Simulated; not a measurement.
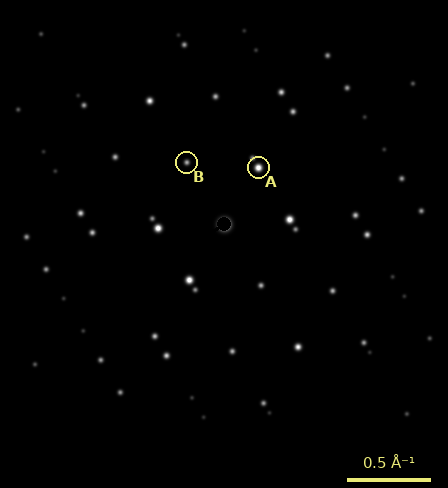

Computed electron diffraction pattern, 200 kV, single scattering only, B = 1 Å². Two individuals of a reflection twin are superposed (a geometric construction: whether this twin forms is not tested). Crystal: NbN, space group P6_3/mmc (No. 194), a = 2.91 Å, c = 5.81 Å (hexagonal axes), zone axis [101]. Structure: the end point of a relaxation with DFT PBEsol, scalar-relativistic, plane waves, PAW; the starting structure was generated, so it need not be a known form of this composition.

In the first individual spot A is 0 -1 0 and spot B is 1 -1 -1.

Find the twin plane.

Answer. (1-1-1). The spot positions of the combined pattern are mirror-symmetric about the row through 1 -1 -1 (d = 2.310 Å), which both individuals share, while a single individual has only symmetry 2mm without that mirror line. Friedel's law adds the mirror line at right angles, so a twin on (8 11 -8) would give the same picture; the more widely spaced plane was used.

Which other reflections coincide?

Answer. Within the frame only the reflections of the common row coincide.

A run of the PBEsol cell relaxation behind this (4 atoms in its input) took 55 s of wall time on one thread of Arm Neoverse V1, with a peak memory of 0.37 GiB. The command was `dft run input.yaml --threads 1 --pin off --max-ram 2560MiB --backend cpu --events-out ev --progress --plain --runs-dir out`. The host was shared, so the time is rough. The program was a development build.
